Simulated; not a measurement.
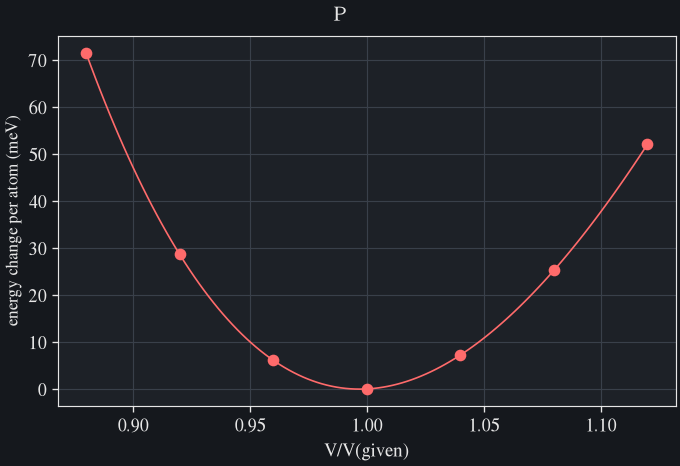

The picture above shows the energy change per atom against V/V(given) for P, space group P6/mmm (No. 191).

Structure:
```
P
1.0
     4.47822    0.00000    0.00000
    -2.23911    3.87825    0.00000
     0.00000    0.00000    2.52296
P
3
Direct
  0.00000 0.00000 0.00000
  0.33333 0.66667 0.50000
  0.66667 0.33333 0.50000
```

Computed with an electronic-structure code: plane-wave DFT, scalar-relativistic PAW made under PBE with cores redone for the functional, no dispersion; the given relaxed cell is scaled uniformly, energy at zero smearing counts from the unscaled cell, pressure at the given Fermi-Dirac smearing is positive in compression. Level: RPBE, no spin polarisation.

- wave cutoff: 420 eV
- smearing width: 0.1 eV
- k mesh: 9×9×14

V(given) is 14.61 Å³/atom.

Question: What equilibrium volume and bulk modulus follow from the curve?

Answer: A third-order Birch–Murnaghan fit gives V0 = 14.56 Å³/atom, B0 = 92.1 GPa and B′ = 4.2.

The computed values:

```
V/V(given)  energy change per atom (meV)
      0.88                         71.51
      0.92                         28.76
      0.96                          6.13
      1.00                          0.00
      1.04                          7.27
      1.08                         25.35
      1.12                         52.07
```

Timing: 7 timed runs behind this (RPBE equation of state; inputs of 3 atoms) took 1.1 to 1.8 s of wall time each (median 1.3 s), on 2 threads (processor not recorded). The program was a development build.
